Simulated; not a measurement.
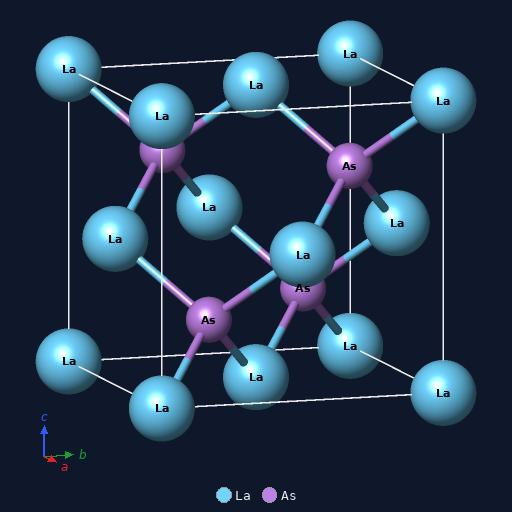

System: LaAs, space group F-43m (No. 216) (cell built by us, not taken from a database). The picture shows the conventional cell.

Structure:
```yaml
crystal:
  lattice:
    - [0.00000, 3.40305, 3.40305]
    - [3.40305, 0.00000, 3.40305]
    - [3.40305, 3.40305, 0.00000]
  atoms:
    - { symbol: La, position: [0.00000, 0.00000, 0.00000] }
    - { symbol: As, position: [0.25000, 0.25000, 0.25000] }
```

How it was computed, with an electronic-structure code: periodic Kohn-Sham DFT of a crystal at fixed atoms, scaled to the stated factor times the given cell; pressure positive in compression, energy less spherical unpolarised free atoms. Level: PBE.

method all-electron LAPW; relativity scalar; k mesh 10×10×10; occupations Fermi–Dirac; smearing width 0.03 eV; basis error target 0.5 (meV/atom); nucleus Gaussian.

V(given) is 39.41 Å³/atom.

Predict the energy less free atoms and pressure against V/V(given). The V/V(given) takes the values 0.950, 0.975, 1.000, 1.025, 1.050.

A third-order Birch–Murnaghan fit gives V0 = 39.46 Å³/atom, B0 = 41.8 GPa and B′ = 3.9. The energy less free atoms is −5.8234 eV/atom at V/V(given) 0.950 and −5.8268 eV/atom at 1.050; the lowest computed point is at V/V(given) 1.000 (−5.8381 eV/atom), and no other minimum shows. The pressure falls from 2.427 GPa at V/V(given) 0.950 to −1.807 GPa at 1.050, and changes sign near 1.001.

```csv
V/V(given),energy less free atoms (eV/atom),pressure (GPa)
0.950,-5.8234,2.427
0.975,-5.8344,1.169
1.000,-5.8381,0.055
1.025,-5.8353,-0.932
1.050,-5.8268,-1.807
```

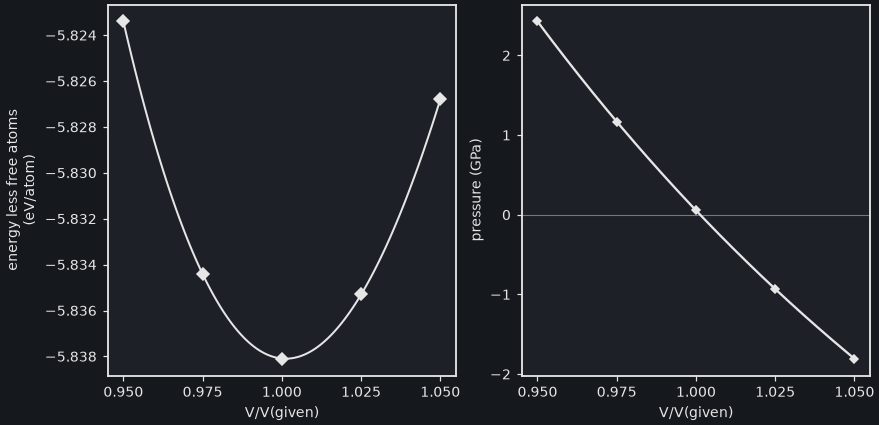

Caveats: no spin-orbit coupling on heavy atoms.

Run times: 5 timed runs behind this (inputs of 2 atoms) took 31 to 45 s of wall time each (median 31 s), on one thread of Arm Neoverse V2. Launch command: `dft run input.yaml --threads 1 --pin off --max-ram 2048MiB --backend cpu --events-out ev --progress --plain --runs-dir out`. The hosts were shared, and the program was a development build.
